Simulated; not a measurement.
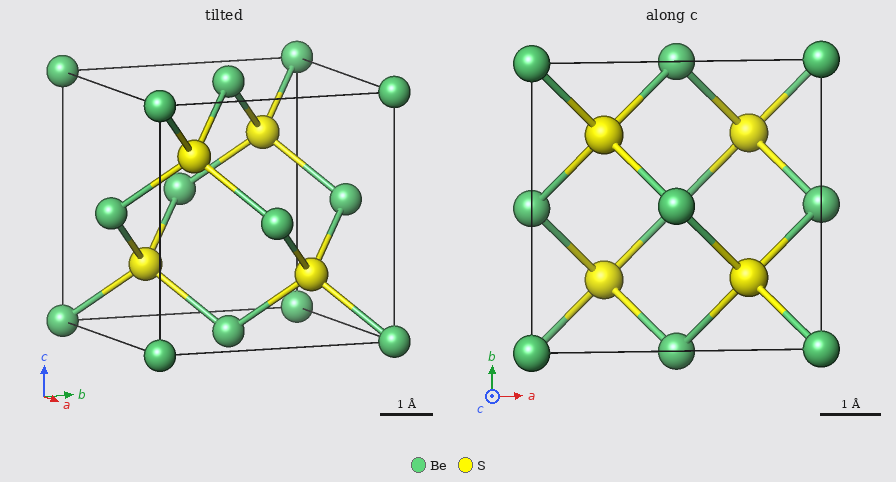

The image is a ball-and-stick drawing of a crystal, viewed slightly off an axis and along the c axis. Atoms at the boundary of the drawn cell (a repeat of the simulation cell) (the box) are drawn once for each face, edge or corner they touch.

BeS, a = 4.869 Å, b = 4.869 Å, c = 4.869 Å, α = 90.00°, β = 90.00°, γ = 89.14°. Strictly the space group is Imm2 (No. 44, within 0.01 Å). It is a distorted form of a face-centred cubic structure, space group F-43m (No. 216) within 0.25 Å: zinc blende (sphalerite type). The model was built from a structure type filled with these elements by a generator (whether the compound takes this form wasn't checked). The cell was then strained or its atoms displaced on purpose. A calculation with the program used it as input.

This one geometry was computed with an electronic-structure code (DFT, plane waves, PAW) at three levels of theory: HSE06, r2SCAN and PBE. It was relaxed with r2SCAN and then strained.

Question: How does the band gap change with the level of theory?

Answer: PBE: a gap of 3.07 eV, indirect; r2SCAN: a gap of 3.52 eV, indirect; HSE06: a gap of 4.02 eV, indirect.

Question: Collect the results in a table.

Answer:
| level | cutoff (eV) | k-mesh of the run's cell | gap (eV) | pressure (GPa) |
| --- | --- | --- | --- | --- |
| HSE06 | 420 | 6×6×6 | 4.02 | -0.9 |
| r2SCAN | 500 | 10×10×10 | 3.52 | 0.0 |
| PBE | 420 | 10×10×10 | 3.07 | 0.4 |

Gaps are taken on the k-mesh, the band path or extra points of each run.

Wall-clock times with 2 atoms in the input: PBE single point, 1.5 s; r2SCAN single point, 3.7 s; HSE06 single point, 17 s. They ran on 4 threads (processor not recorded). Each time covers all that its run computed. The program was a development build.
